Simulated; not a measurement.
This input was run:

```
crystal:
  lattice:
    - [4.3977063216, 0.0, 0.0]
    - [0.0, 4.3977063216, 0.0]
    - [0.0, 0.0, 5.6849352143]
  atoms:
    - { symbol: Tl, position: [0.0, 0.5, 0.2381685815] }
    - { symbol: Tl, position: [0.5, 0.0, 0.7618314185] }
    - { symbol: F, position: [0.0, 0.0, 0.0] }
    - { symbol: F, position: [0.5, 0.5, 0.0] }
basis:
  ecutwfc: 420
kpoints:
  mp_grid: { grid: [6, 6, 4] }
  band_path:
    path:
      - [[0.0, 0.0, 0.0], [0.0, 0.5, 0.0], [0.5, 0.5, 0.0], [0.0, 0.0, 0.0], [0.0, 0.0, 0.5], [0.0, 0.5, 0.5], [0.5, 0.5, 0.5], [0.0, 0.0, 0.5]]
      - [[0.0, 0.5, 0.0], [0.0, 0.5, 0.5]]
      - [[0.5, 0.5, 0.0], [0.5, 0.5, 0.5]]
    npoints: 14
hamiltonian:
  xc: pbesol
scf:
  occupations: { method: gaussian, width: 0.02 }
  n_extra_bands: 10
output:
  forces: true
  stress: true
  eigenvalues: true
  populations: true
  dos: { projected: true, de: 0.02, nscf_kmesh: { grid: [9, 9, 6] } }
  bader: true
  write_density: true
  write_potential: true
  elf: true
  volumetric_format: npy
```

Command:
```bash
dft run input.yaml --threads 1 --pin off --max-ram 2048MiB --backend cpu --events-out ev --progress --plain --runs-dir out
```

Predict the main features of the band structure and density of states. The path is Γ–X–M–Γ–Z–R–A–Z|X–R|M–A.

A wide-gap semiconductor or insulator. The gap along this path is 3.15 eV and indirect, from the valence-band top at Γ to the conduction-band bottom at M; the smallest direct gap is 3.60 eV, at Γ. The top valence level at Γ is a single band, not degenerate (spin aside). The top valence band spans 0.9 eV and the lowest conduction band 1.3 eV. The direct gaps are 5.13 eV at Z, 3.66 eV at M and 3.60 eV at Γ.

The structure is an invented one, so it need not be a known or stable phase. Spin-orbit coupling is left out, which matters for Tl.

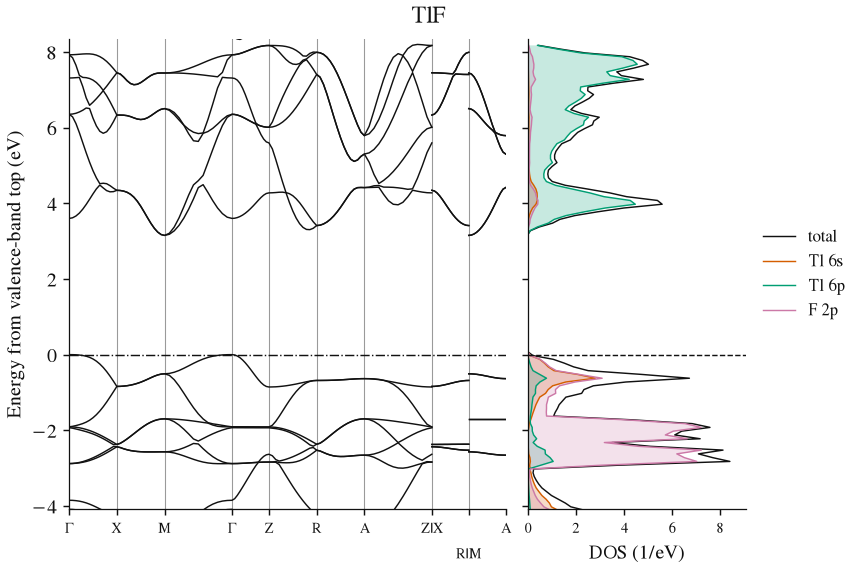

Band structure and density of states. Energies are counted from the top of the valence band. The partial curves are projected on Löwdin-orthogonalised atomic shells.

Cost: the PBEsol single point behind this (4 atoms in its input) took 67 s of wall time on one thread of Arm Neoverse N1, with a peak memory of 0.53 GiB. The host was shared, so the time is rough. The program was a development build.
